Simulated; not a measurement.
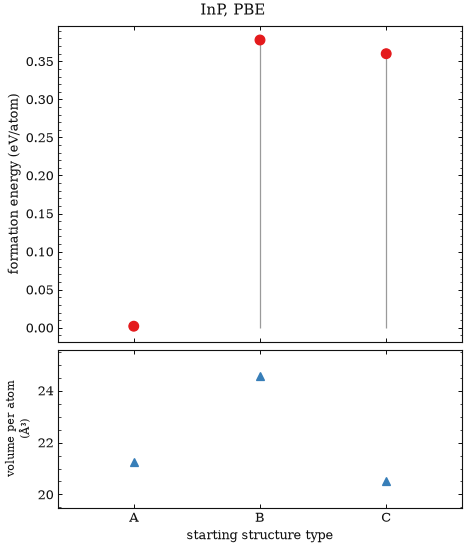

The figure shows the formation energy of each starting structure type, with the volume per atom below, for InP. The labels are replaced by letters. In alphabetical order the cases are: CoSn type; CuPt (L1_1); caesium chloride type.

Method: a formula put on the sites of a structure type, uncorrected energy per atom over the elements' standard states (H N O F Cl as gases), plane-wave PAW DFT, cell and atoms relaxed at 0 K and 0 GPa, spin start parallel or as listed, metals to 4 meV/atom. Level: PBE, no spin polarisation.

```json
{"setting": "wave cutoff", "value": "420 eV"}
```

The names give the starting types; a cell can relax into another structure.

Which letter stands for which starting structure type?

A: CuPt (L1_1) (0.002 eV/atom); B: CoSn type (0.378 eV/atom); C: caesium chloride type (0.360 eV/atom).

Cost: 3 timed runs behind this (PBE cell relaxation; inputs of 2 to 6 atoms) took 14 to 31 s of wall time each, on one thread of Intel Xeon 6975P-C (Granite Rapids). The hosts were shared with other jobs. The program was a development build.
